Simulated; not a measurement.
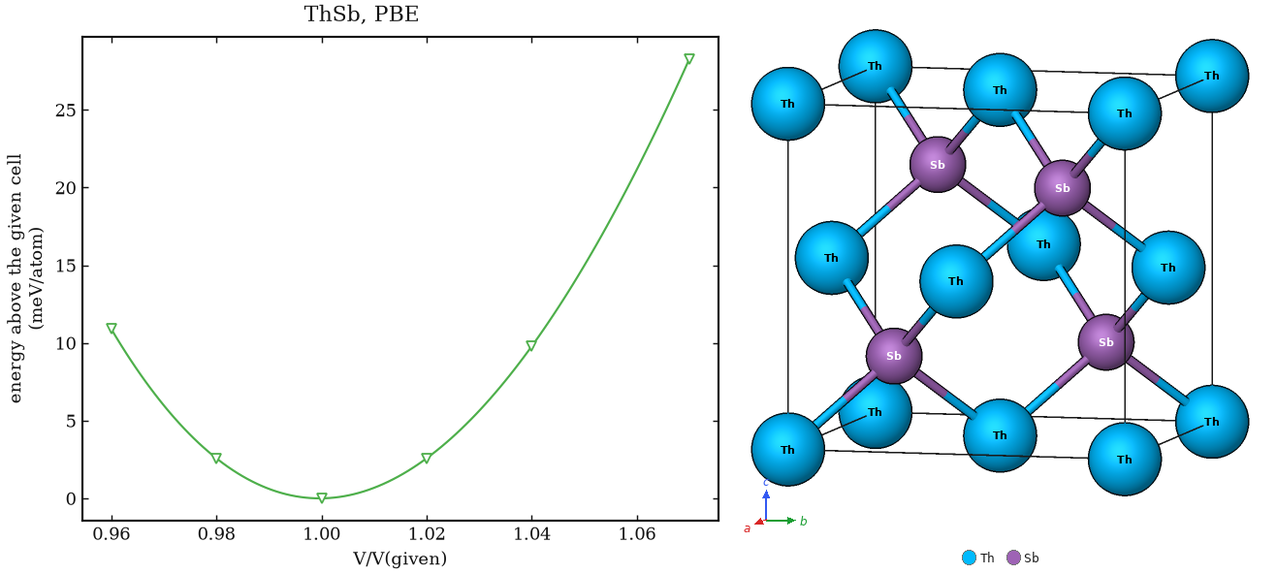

The figure shows the energy above the given cell against V/V(given) for ThSb, space group F-43m (No. 216) (cell built by us, not taken from a database). The conventional cell is drawn beside the plot.

Starting cell:
```
Th Sb
1.0
     0.00000    3.54067    3.54067
     3.54067    0.00000    3.54067
     3.54067    3.54067    0.00000
Th Sb
1 1
Direct
  0.00000 0.00000 0.00000
  0.25000 0.25000 0.25000
```

Calculation: plane-wave density functional theory, PAW datasets, Gaussian smearing 0.05 eV: equation of state, the given cell scaled in volume with shape and atoms relaxed at each volume; third-order Birch-Murnaghan fit. Level: PBE, spin-orbit.

| setting | value |
| --- | --- |
| PAW set | soft_2 |
| wave cutoff | 420 eV |
| k mesh | 8×8×8 |
| symmetry use | detected |

V(given) is 44.39 Å³/atom.

This calculation gives: equilibrium volume 44.37 Å³/atom and bulk modulus 46.6 GPa.

Now Sb is replaced by P on all its sites, which gives ThP in the same structure. The second calculation uses k mesh 10×10×10. How do these quantities change?

The equilibrium volume falls from 44.37 to 33.23 Å³/atom (−25 %) and the bulk modulus rises from 46.6 to 68.2 GPa (+46 %).

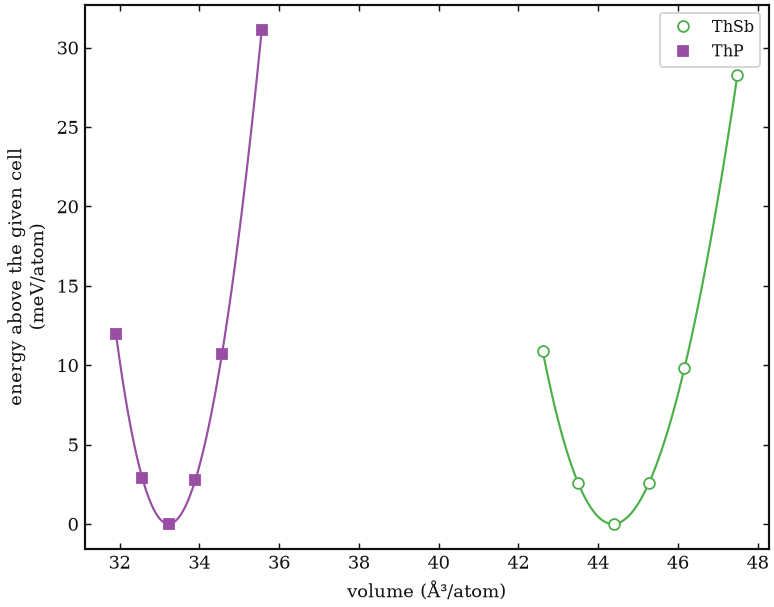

The two results together.

V0 and the bulk modulus come from third-order Birch–Murnaghan fits.

Cost: 12 of the runs behind this (inputs of 2 atoms) took 11 to 51 s of wall time each (median 23 s), on 4 threads (processor not recorded). The program was a development build.
